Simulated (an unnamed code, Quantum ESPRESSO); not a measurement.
# Gate doping of honeycomb GaN, 1 layer, part 2 of 7

Aim: where the induced charge goes and how the bands change when honeycomb GaN, 1 layer is doped by a gate.

Quantum ESPRESSO 7.5; plane-wave DFT, PBE, GBRV ultrasoft pseudopotentials; geometry by the unnamed code with PAW datasets.

So far. Step 2 (Geometry from the unnamed code): Little changed from the start: no atom moved by 0.005 Å and no cell edge by 0.1 %.

## Step 3: Self-consistent run: neutral sheet, no gate

The neutral sheet is the reference for densities and bands.

Level of this step: plane-wave DFT, PBE, GBRV ultrasoft pseudopotentials (Quantum ESPRESSO 7.5).

The input, g0.in:

```
&control
  prefix = 'g0'
  outdir = './out'
  pseudo_dir = './pseudo'
  calculation = 'scf'
  tprnfor = .true.
  tefield = .true.
  dipfield = .true.
/
&system
  ibrav = 0
  nat = 2
  ntyp = 2
  ecutwfc = 40
  ecutrho = 200
  occupations = 'smearing'
  smearing = 'fd'
  degauss = 0.004
  edir = 3
  emaxpos = 0.251636
  eopreg = 0.01
  eamp = 0.0
  nbnd = 18
/
&electrons
  conv_thr = 1e-07
  mixing_beta = 0.4
  electron_maxstep = 120
  mixing_mode = 'local-TF'
/
ATOMIC_SPECIES
  N   14.0070  n_pbe_v1.2.uspp.F.UPF
  Ga  69.7230  ga_pbe_v1.4.uspp.F.UPF
CELL_PARAMETERS angstrom
  3.21111132371931 -0.00000000000000 0.00000000000000
  -1.60555566185966 2.78090398072080 0.00000000000000
  0.00000000000000 0.00000000000000 22.00000000000000
ATOMIC_POSITIONS crystal
  N   0.666666666667 0.333333333333 0.499999994216
  Ga  0.333333333333 0.666666666667 0.500000005784
K_POINTS automatic
  12 12 1 0 0 0
```

Launch:

```sh
> OMP_NUM_THREADS=1 mpirun -n 2 pw.x -nk 2 -in g0.in > g0.out
```

Log:

```text
Program PWSCF v.7.5 starts
[citation notice left out]

     Parallel version (MPI & OpenMP), running on       2 processor cores
     Number of MPI processes:                 2
     Threads/MPI process:                     1

     MPI processes distributed on     1 nodes
[...]
Current dimensions of program PWSCF are:
     Max number of different atomic species (ntypx) = 10
     Max number of k-points (npk) =  40000
     Max angular momentum in pseudopotentials (lmaxx) =  4
     Presently no symmetry can be used with electric field

     K-points division:     npool     =       2
     Subspace diagonalization in iterative solution of the eigenvalue problem:
     a serial algorithm will be used

     G-vector sticks info
     --------------------
     sticks:   dense  smooth     PW     G-vecs:    dense   smooth      PW
     Sum         511     409    139                63457    45287    8887

     Using Slab Decomposition

     bravais-lattice index     =            0
     lattice parameter (alat)  =       6.0681  a.u.
     unit-cell volume          =    1325.7470 (a.u.)^3
     number of atoms/cell      =            2
     number of atomic types    =            2
     number of electrons       =        24.00
     number of Kohn-Sham states=           18
     kinetic-energy cutoff     =      40.0000  Ry
     charge density cutoff     =     200.0000  Ry
     scf convergence threshold =      1.0E-07
     mixing beta               =       0.4000
     number of iterations used =            8  local-TF  mixing
     Exchange-correlation=  SLA  PW   PBX  PBC
                           (   1   4   3   4   0   0   0)

     celldm(1)=   6.068121  celldm(2)=   0.000000  celldm(3)=   0.000000
     celldm(4)=   0.000000  celldm(5)=   0.000000  celldm(6)=   0.000000

     crystal axes: (cart. coord. in units of alat)
               a(1) = (   1.000000  -0.000000   0.000000 )
               a(2) = (  -0.500000   0.866025   0.000000 )
               a(3) = (   0.000000   0.000000   6.851211 )

     reciprocal axes: (cart. coord. in units 2 pi/alat)
               b(1) = (  1.000000  0.577350 -0.000000 )
               b(2) = (  0.000000  1.154701 -0.000000 )
               b(3) = ( -0.000000 -0.000000  0.145960 )

     PseudoPot. # 1 for N  read from file:
     ./pseudo/n_pbe_v1.2.uspp.F.UPF
     Pseudo is Ultrasoft + core correction, Zval =  5.0
     Generated by new atomic code, or converted to UPF format
     Using radial grid of  729 points,  4 beta functions with:
                l(1) =   0
                l(2) =   0
                l(3) =   1
                l(4) =   1
     Q(r) pseudized with  8 coefficients,  rinner =    0.900   0.900   0.900

     PseudoPot. # 2 for Ga read from file:
     ./pseudo/ga_pbe_v1.4.uspp.F.UPF
     Pseudo is Ultrasoft + core correction, Zval = 19.0
     Generated by new atomic code, or converted to UPF format
     Using radial grid of  871 points,  6 beta functions with:
                l(1) =   0
                l(2) =   0
                l(3) =   1
                l(4) =   1
                l(5) =   2
                l(6) =   2
     Q(r) pseudized with  8 coefficients,  rinner =    1.250   1.250   1.250
                                                       1.250   1.250

     atomic species   valence    mass     pseudopotential
     N                 5.00    14.00700     N ( 1.00)
     Ga               19.00    69.72300     Ga( 1.00)

     No symmetry found

   Cartesian axes

     site n.     atom                  positions (alat units)
         1        N      tau(   1) = (   0.5000000   0.2886751   3.4256053  )
         2        Ga     tau(   2) = (  -0.0000000   0.5773503   3.4256053  )

     number of k points=    74  Fermi-Dirac smearing, width (Ry)=  0.0040
                       cart. coord. in units 2pi/alat
        k(    1) = (   0.0000000   0.0000000   0.0000000), wk =   0.0138889
        k(    2) = (   0.0000000   0.0962250   0.0000000), wk =   0.0277778
        k(    3) = (   0.0000000   0.1924501   0.0000000), wk =   0.0277778
        k(    4) = (   0.0000000   0.2886751   0.0000000), wk =   0.0277778
        k(    5) = (   0.0000000   0.3849002   0.0000000), wk =   0.0277778
        k(    6) = (   0.0000000   0.4811252   0.0000000), wk =   0.0277778
        k(    7) = (   0.0000000  -0.5773503   0.0000000), wk =   0.0138889
        k(    8) = (   0.0833333   0.0481125   0.0000000), wk =   0.0277778
        k(    9) = (   0.0833333   0.1443376   0.0000000), wk =   0.0277778
        k(   10) = (   0.0833333   0.2405626   0.0000000), wk =   0.0277778
[...]
k(   74) = (  -0.5000000  -0.8660254   0.0000000), wk =   0.0138889

     Dense  grid:    63457 G-vectors     FFT dimensions: (  27,  27, 192)

     Smooth grid:    45287 G-vectors     FFT dimensions: (  25,  25, 180)

     Initial potential from superposition of free atoms

     starting charge      23.0000, renormalised to      24.0000

     negative rho (up, down):  2.888E-03 0.000E+00

     Adding external electric field

     Computed dipole along edir(3) :
        Dipole               -0.0000 Ry au,         -0.0000 Debye
        Dipole field         -0.0000 Ry au,

        Potential amp.        0.0000 Ry
        Total length         41.1582 bohr

     Starting wfcs are   16 randomized atomic wfcs +    2 random wfcs

     Self-consistent Calculation

     iteration #  1     ecut=    40.00 Ry     beta= 0.40
     Davidson diagonalization with overlap
     ethr =  1.00E-02,  avg # of iterations =  9.7

     negative rho (up, down):  1.759E-02 0.000E+00

     Adding external electric field

     Computed dipole along edir(3) :
        Dipole                0.3030 Ry au,          0.7701 Debye
        Dipole field          0.0029 Ry au,

        Potential amp.       -0.2364 Ry
        Total length         41.1582 bohr

     total energy              =    -435.07653582 Ry
     estimated scf accuracy    <       6.92049268 Ry

     iteration #  2     ecut=    40.00 Ry     beta= 0.40
[...]
negative rho (up, down):  2.580E-02 0.000E+00

[...]
Dipole                0.3670 Ry au,          0.9327 Debye
[...]
total energy              =    -435.50169989 Ry
     estimated scf accuracy    <       0.10012414 Ry

     iteration # 12     ecut=    40.00 Ry     beta= 0.40
[...]
negative rho (up, down):  2.927E-02 0.000E+00

[...]
Dipole                0.4063 Ry au,          1.0328 Debye
[...]
total energy              =    -435.49854697 Ry
     estimated scf accuracy    <       0.10757570 Ry

     iteration # 13     ecut=    40.00 Ry     beta= 0.40
[...]
negative rho (up, down):  2.435E-02 0.000E+00

[...]
Dipole                0.4307 Ry au,          1.0948 Debye
[...]
total energy              =    -435.50019112 Ry
     estimated scf accuracy    <       0.02069717 Ry

     iteration # 14     ecut=    40.00 Ry     beta= 0.40
[...]
negative rho (up, down):  2.273E-02 0.000E+00

[...]
Dipole                0.3904 Ry au,          0.9922 Debye
[...]
total energy              =    -435.49887776 Ry
     estimated scf accuracy    <       0.01888143 Ry

[...]
iteration # 24     ecut=    40.00 Ry     beta= 0.40
[...]
c_bands:  1 eigenvalues not converged
     c_bands:  1 eigenvalues not converged
     c_bands:  1 eigenvalues not converged
[...]
negative rho (up, down):  2.519E-03 0.000E+00

[...]
Dipole                0.0106 Ry au,          0.0271 Debye
[...]
total energy              =    -435.49646093 Ry
     estimated scf accuracy    <       0.00011531 Ry

     iteration # 25     ecut=    40.00 Ry     beta= 0.40
[...]
negative rho (up, down):  2.559E-03 0.000E+00

[...]
Dipole               -0.0045 Ry au,         -0.0115 Debye
[...]
total energy              =    -435.49643269 Ry
     estimated scf accuracy    <       0.00008320 Ry

     iteration # 26     ecut=    40.00 Ry     beta= 0.40
[...]
negative rho (up, down):  1.488E-03 0.000E+00

[...]
Dipole               -0.0017 Ry au,         -0.0043 Debye
[...]
total energy              =    -435.49646340 Ry
     estimated scf accuracy    <       0.00001332 Ry

     iteration # 27     ecut=    40.00 Ry     beta= 0.40
[...]
negative rho (up, down):  9.709E-04 0.000E+00

[...]
Dipole               -0.0013 Ry au,         -0.0033 Debye
[...]
total energy              =    -435.49646459 Ry
     estimated scf accuracy    <       0.00000300 Ry

     iteration # 28     ecut=    40.00 Ry     beta= 0.40
[...]
negative rho (up, down):  6.121E-04 0.000E+00

[...]
Dipole               -0.0006 Ry au,         -0.0016 Debye
[...]
total energy              =    -435.49646317 Ry
     estimated scf accuracy    <       0.00000164 Ry

     iteration # 29     ecut=    40.00 Ry     beta= 0.40
[...]
negative rho (up, down):  5.014E-04 0.000E+00

[...]
Dipole               -0.0002 Ry au,         -0.0006 Debye
[...]
total energy              =    -435.49646200 Ry
     estimated scf accuracy    <       0.00000044 Ry

     iteration # 30     ecut=    40.00 Ry     beta= 0.40
[...]
negative rho (up, down):  4.820E-04 0.000E+00

[...]
Dipole               -0.0002 Ry au,         -0.0006 Debye
[...]
total energy              =    -435.49646214 Ry
     estimated scf accuracy    <       0.00000013 Ry

     iteration # 31     ecut=    40.00 Ry     beta= 0.40
[...]
negative rho (up, down):  4.779E-04 0.000E+00

[...]
Dipole               -0.0002 Ry au,         -0.0004 Debye
[...]
End of self-consistent calculation

          k = 0.0000 0.0000 0.0000 (  5555 PWs)   bands (ev):

   -96.2550 -96.0539 -96.0539 -18.6888 -16.8237 -16.8237 -16.5131 -16.5131
   -15.8348  -6.0276  -3.7556  -3.7556  -1.2756   1.2704   1.4766   1.9470
     2.2431   3.2372

          k = 0.0000 0.0962 0.0000 (  5625 PWs)   bands (ev):

   -96.2550 -96.0543 -96.0541 -18.6364 -16.8224 -16.8043 -16.5217 -16.5144
   -15.8016  -5.9180  -4.3782  -3.8974  -0.8202   1.3697   1.6277   2.1128
     2.3523   3.3925

          k = 0.0000 0.1925 0.0000 (  5635 PWs)   bands (ev):

   -96.2549 -96.0545 -96.0543 -18.4984 -16.8112 -16.7502 -16.5448 -16.5178
   -15.6954  -5.6149  -5.6006  -4.2628  -0.0348   1.6304   2.0584   2.5776
     2.6692   3.8297

          k = 0.0000 0.2887 0.0000 (  5661 PWs)   bands (ev):

   -96.2550 -96.0549 -96.0544 -18.3274 -16.7778 -16.6744 -16.5757 -16.5224
   -15.4976  -6.9688  -5.1135  -4.7209   0.7217   1.8839   2.7299   3.1815
     3.2221   4.3170

          k = 0.0000 0.3849 0.0000 (  5668 PWs)   bands (ev):

   -96.2549 -96.0553 -96.0545 -18.1853 -16.7247 -16.6057 -16.5961 -16.5270
   -15.1995  -8.2241  -5.1427  -4.5354   1.3500   1.8300   3.5435   3.9337
     3.9438   4.9477

          k = 0.0000 0.4811 0.0000 (  5682 PWs)   bands (ev):

   -96.2549 -96.0556 -96.0546 -18.1035 -16.6768 -16.6271 -16.5372 -16.5304
   -14.8724  -9.1696  -5.4337  -4.0175   1.5056   1.7021   4.2755   4.9695
     5.0065   5.8043

[...]
the Fermi energy is    -2.3465 ev

!    total energy              =    -435.49646224 Ry
     estimated scf accuracy    <       0.00000006 Ry
     smearing contrib. (-TS)   =      -0.00000000 Ry
     internal energy E=F+TS    =    -435.49646224 Ry

     The total energy is F=E-TS. E is the sum of the following terms:
     one-electron contribution =   -1703.87765739 Ry
     hartree contribution      =     852.26280301 Ry
     xc contribution           =     -53.95433345 Ry
     ewald contribution        =     470.07272560 Ry
     electric field correction =       0.00000000 Ry

     convergence has been achieved in  31 iterations

     negative rho (up, down):  4.779E-04 0.000E+00

     Forces acting on atoms (cartesian axes, Ry/au):

     atom    1 type  1   force =    -0.00000170   -0.00000315    0.00026641
     atom    2 type  2   force =     0.00000170    0.00000315   -0.00026641

     Total force =     0.000377     Total SCF correction =     0.000863
     SCF correction compared to forces is large: reduce conv_thr to get better values

[...]
=------------------------------------------------------------------------------=
   JOB DONE.
=------------------------------------------------------------------------------=
```

Numbers from this step:

- free energy: -5925.2312 eV
- Fermi energy: -2.346 eV
- dipole along the normal: -8.33e-5 e·Å
- valence top, on the run's zero: -3.458 eV
- conduction bottom, on the run's zero: -1.276 eV
- gap by band count: 2.182 eV

The run needed 31 iterations to bring the estimated error under 1e-07 Ry.

## Step 4: Density by pp.x

plot_num = 0 writes the valence density.

The input, g0.rho.in:

```
&inputpp
  prefix = 'g0'
  outdir = './out'
  filplot = 'g0.rho.dat'
  plot_num = 0
/
```

Launch:

```sh
> OMP_NUM_THREADS=1 mpirun -n 2 pp.x -in g0.rho.in > g0.rho.out
```

Log:

```text
[banner, memory and clock lines left out]
Program POST-PROC v.7.5 starts

          URL

     ./out/g0.save/

     IMPORTANT: XC functional enforced from input :
     Exchange-correlation= PBE
                           (   1   4   3   4   0   0   0)
     Any further DFT definition will be discarded
     Please, verify this is what you really want

     negative rho (up, down):  4.779E-04 0.000E+00

     Adding external electric field

     Computed dipole along edir(3) :
        Dipole               -0.0002 Ry au,         -0.0004 Debye
        Dipole field         -0.0000 Ry au,

        Potential amp.        0.0001 Ry
        Total length         41.1582 bohr

     Calling punch_plot, plot_num =   0
     Writing data to file  g0.rho.dat
     Message from routine chdens:
     namelist plot not found or invalid, exiting
```

Numbers from this step:

| Item | Value |
| --- | --- |
| electrons by integration | 24.00 e |

Mean over planes. The valence density, planar mean by z:

```tsv
z (Å)	valence density, planar mean (e/Å³)
6	0
8	4.1e-4
10	0.133
12	0.133
14	4.1e-4
16	0
```

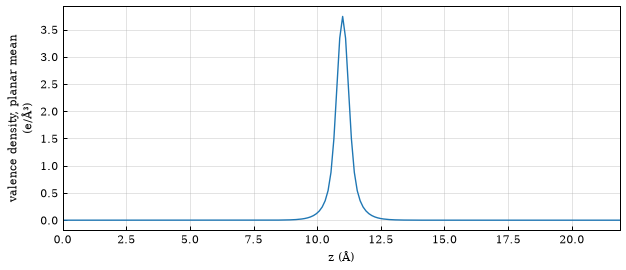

Valence density, planar mean, plotted against z.

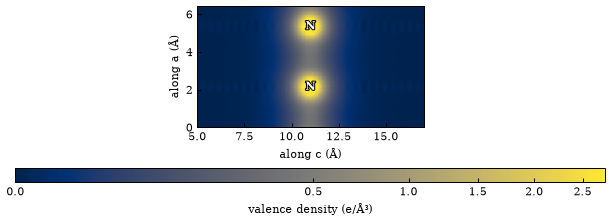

Valence density in the ca plane at fractional y = 0.333, with atoms of N within 0.2 Å of it. It is the smooth field of the valence electrons, not physical close to the nuclei. The colour scale is stretched toward low values. The far vacuum is left out of the map.

## Step 5: Electrostatic potential

The neutral sheet's potential is written as the reference.

The input, g0.pot.in:

```
&inputpp
  prefix = 'g0'
  outdir = './out'
  filplot = 'g0.pot.dat'
  plot_num = 11
/
```

Launch:

```sh
> OMP_NUM_THREADS=1 mpirun -n 2 pp.x -in g0.pot.in > g0.pot.out
```

[end of part 2 of 7]

[Logs are printed without paths, hosts, clocks, repeated set-up lines and the standing remarks that a program may print on its own settings, such as how far it seeks lower states.]

[Hosts, paths, dates, database ids (printed as entryN), source tags and the programs' standing remarks are cut or masked in the printed files.]

[Maps of the electrostatic potential energy from the unnamed code leave out the sawtooth potential of an applied field or a dipole correction, so their vacuum need not be flat; planar profiles and work functions include it.]
